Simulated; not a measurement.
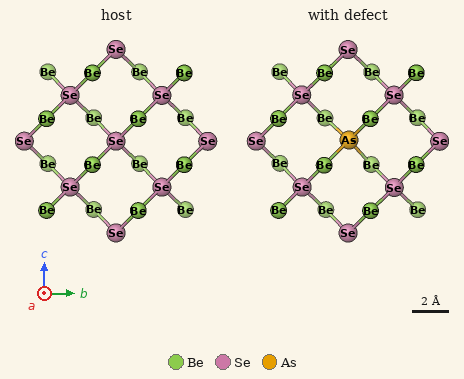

Left: perfect BeSe. Right: the same region with one point defect, after relaxing the atoms in a supercell of 64 sites. A ball-and-stick model of the atoms within 6.0 Å of one point, in a slice 3.4 Å thick across the line of sight, seen from a free direction.

Computed with DFT, PBEsol, PAW, plane waves. Settings: plane-wave cutoff 420 eV; k-point mesh 1 × 1 × 1; mesh shifted by (0.25, 0.25, 0.25); collinear spin. Fermi-Dirac smearing of 0.01 eV. The axes drawn are those of the host's conventional cell.

### Which defect is it?

A selenium atom is replaced by arsenic.

The charge state of the cell is 0.

### What does the relaxation do around it?

In the host the Se atom has 4 Be at 2.22 Å; the As atom ends with 4 Be at 2.18 to 2.33 Å. Of the host's atoms, a beryllium atom moves furthest from its site, by 0.08 Å. The As atom itself moves about 0.09 Å from where it was put, the exact value depending on how a shift of the host is counted. The cell's net moment is 1.00 μB.

Time and hardware: the PBEsol relaxation behind this (64 atoms in its input) took 4.7 s (wall time) on one NVIDIA GB200 GPU, with 8 threads of Arm Neoverse V2. The machine was shared, so the time is rough. The program was a development build.
